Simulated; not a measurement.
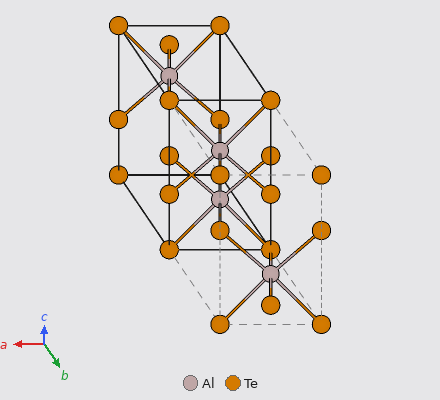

Al2Te3 (P-3m1, No. 164): the end point of a relaxation with the program, DFT PBE, scalar-relativistic, plane waves, PAW; the starting structure was generated, so it need not be a known form of this composition.

```cif
data_structure
_symmetry_space_group_name_H-M 'P-3m1'
_symmetry_Int_Tables_number 164
_cell_length_a 4.0101
_cell_length_b 4.0101
_cell_length_c 11.2160
_cell_angle_alpha 90.000
_cell_angle_beta 90.000
_cell_angle_gamma 120.000
_cell_volume 156.20
loop_
_atom_site_label
_atom_site_type_symbol
_atom_site_symmetry_multiplicity
_atom_site_Wyckoff_symbol
_atom_site_fract_x
_atom_site_fract_y
_atom_site_fract_z
_atom_site_occupancy
Al1 Al 2 d 0.33333 0.66667 0.17060 1
Te1 Te 1 a 0.00000 0.00000 0.00000 1
Te2 Te 2 d 0.33333 0.66667 0.70485 1
```

**What will a HAADF-like image along [121] show? Simulation: incoherent imaging, intensity Z^1.7 per atom, probe width 0.64 Å, thin sample. Shot noise and the speckle of an amorphous layer were added.**

The columns repeat on a centred rectangular net of 4.01 × 5.91 Å (plane group c2mm). The brightest columns hold 1 Te per repeat. The Al columns make no clear peak of their own: they are too faint or too near a brighter column. The shortest distance between visible columns is 1.52 Å in projection (between Te columns). Along the beam the structure repeats every 13.19 Å (by the cell; the image doesn't show it).

```
column  atoms along the beam per repeat  peak brightness
    Te                             1 Te            100 %
    Al                             1 Al             10 %
```

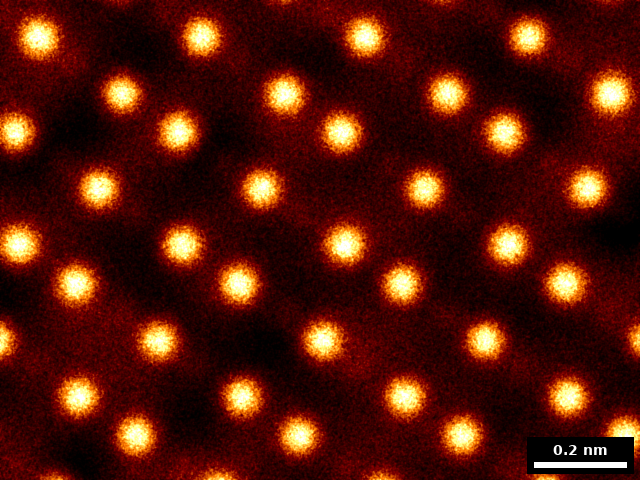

The simulated image.

Run time: the PBE cell relaxation behind this (5 atoms in its input) took 2.3 min on one thread (processor not recorded). The program was a development build.
